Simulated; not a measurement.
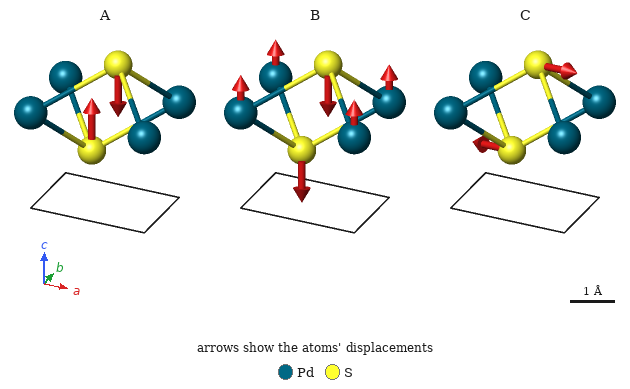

Modes of a free-standing layer of PdS2 (a generated structure), space group P-3m1 (No. 164), at the zone centre (one member of each degenerate set). The red arrows give the relative displacements of the atoms. The picture is a ball-and-stick view of the cell of the calculation, outlined in the plane, without the vacuum, seen slightly off an axis.

The calculation used an electronic-structure code, DFT PBE, scalar-relativistic, plane waves, PAW.

Frequencies are those without the non-analytic (LO–TO) term.

Give the symmetry species and the selection rules of each.

Answer. A is A₁g, Raman-active by symmetry (297 cm⁻¹). B is A₂u, infrared-active by symmetry (329 cm⁻¹). C is E_g, Raman-active by symmetry (264 cm⁻¹). The crystal has a centre of inversion, so no mode is both.

Run time: the PBE phonon run behind this took 13 min (wall time) on one thread of Arm Neoverse V2, with a peak memory of 1.2 GiB. The host was shared, so the time is rough. The program was a development build.
